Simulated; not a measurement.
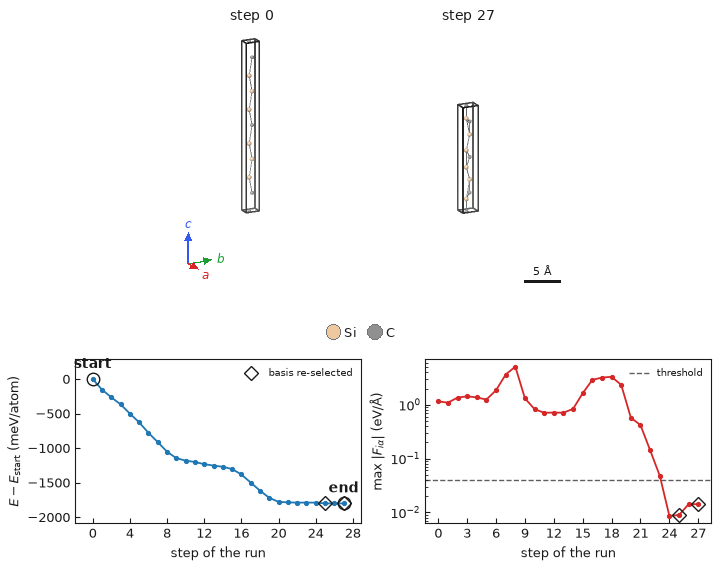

First and last geometry of a relaxation of crystalline Si3C2 (a generated structure, set up in P-6m2) (coarse preliminary run), with the history of the run. Style: ball-and-stick. Shown: the cell of the calculation, slightly off an axis.

These are results of an electronic-structure code, DFT PBE, scalar-relativistic, plane waves, PAW, not measurements.

The input:
```yaml
crystal:
  lattice:
    - [2.59339466, 0.0, 0.0]
    - [-1.29669733, 2.24594566, 0.0]
    - [0.0, 0.0, 24.45354117]
  atoms:
    - { symbol: Si, position: [0.33333333, 0.66666667, 0.3] }
    - { symbol: Si, position: [0.33333333, 0.66666667, 0.7] }
    - { symbol: Si, position: [0.66666667, 0.33333333, 0.2] }
    - { symbol: Si, position: [0.66666667, 0.33333333, 0.4] }
    - { symbol: Si, position: [0.66666667, 0.33333333, 0.6] }
    - { symbol: Si, position: [0.66666667, 0.33333333, 0.8] }
    - { symbol: C, position: [0.33333333, 0.66666667, 0.9] }
    - { symbol: C, position: [0.33333333, 0.66666667, 0.1] }
    - { symbol: C, position: [0.33333333, 0.66666667, 0.5] }
    - { symbol: C, position: [0.66666667, 0.33333333, 0.0] }
basis:
  ecutwfc: 420
kpoints:
  mp_grid: { grid: [6, 6, 1] }
hamiltonian:
  xc: pbe
scf:
  occupations: { method: gaussian, width: 0.1 }
  lower_state_search: "off"
output:
  forces: true
  stress: true
  eigenvalues: true
relax:
  adjacent_minimum: "off"
  f_tol: 0.04
  max_steps: 70
  cell: { stress_tol: 0.4 }
```

Command:
```bash
dft run input.yaml --threads 1 --pin off --max-ram 2560MiB --backend cpu --events-out ev --progress --plain --runs-dir out
```

### Did the run converge, and what did it change?

It converged. The largest moves relative to the cell, 1.24 Å, are those of Si3 and Si6. Si3 goes along −c. Largest moves by element: Si 1.24 Å, C 0.96 Å. The volume changes by −16.7 %, with a = b 2.593 → 3.000 Å (+15.7 %), c 24.454 → 15.223 Å (−37.7 %). Some distances before and after: Si3–C10 4.891 → 1.802 Å, Si1–C8 4.891 → 1.879 Å, Si4–Si5 4.891 → 2.464 Å, Si3–C8 2.867 → 1.862 Å. New near contacts form: Si1–C8 (4.89 → 1.88 Å), Si2–C7 (4.89 → 1.88 Å), Si3–C10 (4.89 → 1.80 Å), Si6–C10 (4.89 → 1.80 Å). The space group stays P-6m2 (No. 187). The energy falls by 1800 meV per atom in 25 accepted moves (27 points after the start). The largest force component goes from 1.2 to 0.014 eV/Å. Pressure: −11.42 GPa at the start and 0.19 GPa at the end. The SCF was repeated twice at an unchanged geometry on a basis and grid sized afresh for the cell, which shifted the energy by 11.5 meV per atom at most.

Limits of the set-up: the k-point mesh may be coarse for a cell with partly filled bands.

The PBE cell relaxation behind this (10 atoms in its input) took 2 min on one thread of Intel Xeon at 2.7 GHz, with a peak memory of 0.39 GiB. The host was shared with other jobs. The program was a development build.
